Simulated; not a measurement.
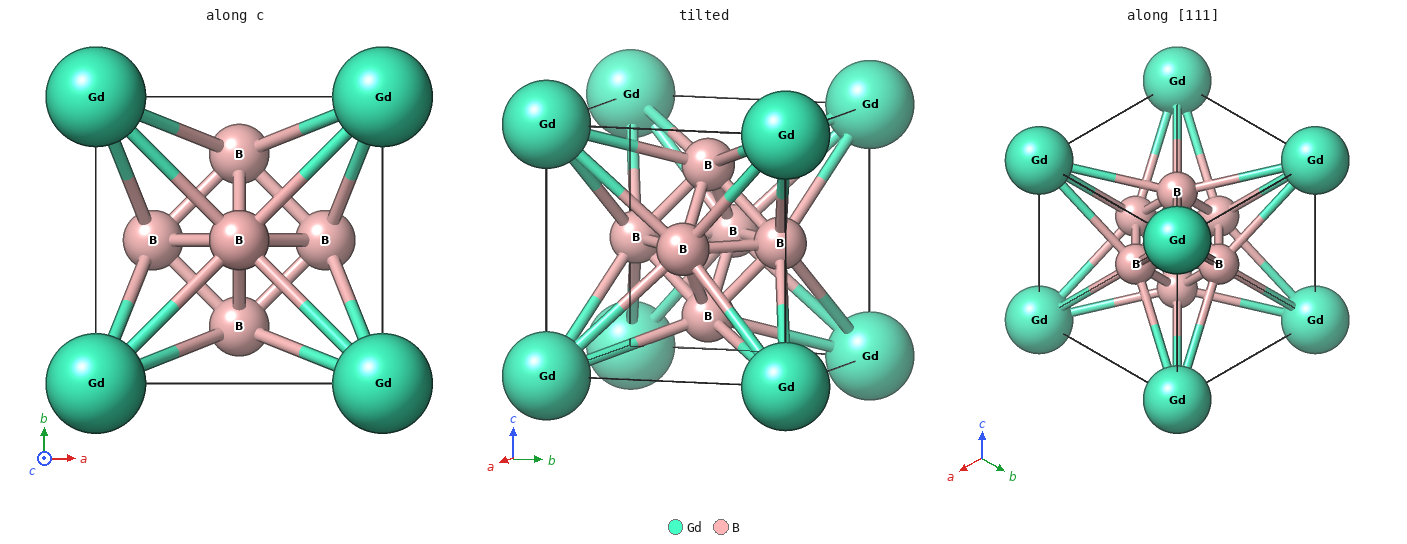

We look at a ball-and-stick model of the crystal along the c axis, slightly off an axis and along [111]. Lines trace the edges of the conventional unit cell.

Unit-cell dimensions: a = 4.14 Å, b = 4.14 Å, c = 4.14 Å, α = 90.00°, β = 90.00°, γ = 90.00°.

> Read off the composition.

GdB$_{6}$. The cell holds 1 Gd, 6 B, counting shared atoms by their share.

> State the space group and its number.

Pm-3m (No. 221), with Gd on 1a and B on 6f.

> Structure type?

CaB₆ type.

> What kind of network do the bonds form?

The bonds build a three-dimensional framework.

The cell started as a structure type known for this compound. The cell was then strained or its atoms displaced on purpose. The atoms were relaxed in a fixed cell with DFT PBE, scalar-relativistic, plane waves, PAW.

Timing: the PBE relaxation behind this (7 atoms in its input) took 4.4 s of wall time on 4 threads of Intel Xeon 6975P-C (Granite Rapids), with a peak memory of 0.52 GiB. The host was shared, and the program was a development build.
